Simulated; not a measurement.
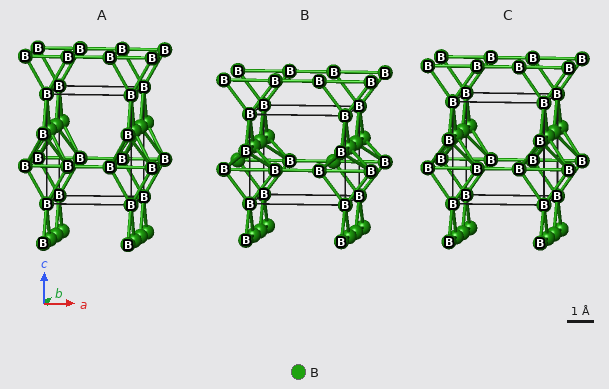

3 geometries from one relaxation of solid B (a generated structure, set up in P-4m2) (coarse preliminary run), in shuffled order. The picture is a ball-and-stick view of the cell of the calculation, seen from a free direction.

These are results of DFT PBE, scalar-relativistic, plane waves, PAW, not measurements. Settings: plane-wave cutoff 420 eV; k-point mesh 4 × 4 × 6; occupations gaussian; smearing width 0.1 eV; no spin polarisation; cell and atoms relaxed; force threshold 0.04 eV/Å; at most 70 steps.

Order the frames from highest to lowest energy.

B, C, A. They are steps 0, 3, 11, at +619 meV per atom, +258 meV per atom relative to the last. The largest moves relative to the cell, 0.17 Å, are those of B atoms. Cell: a = b 3.763 → 3.322 Å (−11.7 %), c 3.495 → 4.285 Å (+22.6 %). Volume −4.4 %. Among the contacts that change: B–B 2.029 → 1.666 Å, B–B 1.660 → 1.789 Å, B–B 1.734 → 1.656 Å, B–B 1.673 → 1.689 Å. Among the angles between lasting bonds that change: B–B–B 91.7° → 115.1°, B–B–B 75.4° → 55.5°, B–B–B 74.7° → 59.1°. The space group stays P-4m2 (No. 115). The energy falls by 619 meV per atom in 9 accepted moves (11 points after the start). The largest force component goes from 3 to 0.0012 eV/Å. The pressure goes from 13.47 to −0.02 GPa. The SCF was repeated twice at an unchanged geometry on a basis and grid sized afresh for the cell, which shifted the energy by 9.3 meV per atom at most.

Limits of the set-up: the k-point mesh may be coarse for a cell with partly filled bands.

Timing: the PBE cell relaxation behind this (5 atoms in its input) needed 65 s (wall time) on one thread of Intel Xeon at 2.5 GHz (Skylake/Cascade Lake), with a peak memory of 0.32 GiB. Launch command: `dft run input.yaml --threads 1 --pin off --max-ram 2560MiB --backend cpu --events-out ev --progress --plain --runs-dir out`. The host was shared, and the program was a development build.
